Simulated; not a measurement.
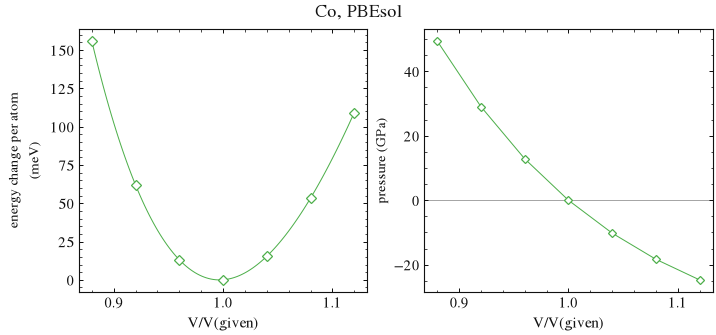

The figure shows the energy change per atom and pressure against V/V(given) for Co, space group Fm-3m (No. 225).

Cell as given: a = 2.411 Å, b = 2.411 Å, c = 2.411 Å, α = 60.00°, β = 60.00°, γ = 60.00°; 1 atom.

Computed with an electronic-structure code: plane-wave DFT, scalar-relativistic PAW made under PBE with cores redone for the functional, no dispersion; the given relaxed cell is scaled uniformly, energy at zero smearing counts from the unscaled cell, pressure at the given Fermi-Dirac smearing is positive in compression. Level: PBEsol, no spin polarisation.

- wave cutoff: 420 eV
- smearing width: 0.1 eV
- k mesh: 18×18×18

V(given) is 9.91 Å³/atom.

How stiff is the solid, and where is its volume at rest?

A third-order Birch–Murnaghan fit gives V0 = 9.88 Å³/atom, B0 = 290 GPa and B′ = 4.7.

How does the pressure vary with V/V(given)?

It falls from 49.46 GPa at V/V(given) 0.88 to −24.74 GPa at 1.12, and changes sign near 1.00.

Limits of the calculation: held non-magnetic: a magnetic state may lie lower.

Cost: 7 timed runs behind this (PBEsol equation of state) took 1.6 to 2.6 s of wall time each (median 1.7 s), on 2 threads (processor not recorded). The program was a development build.
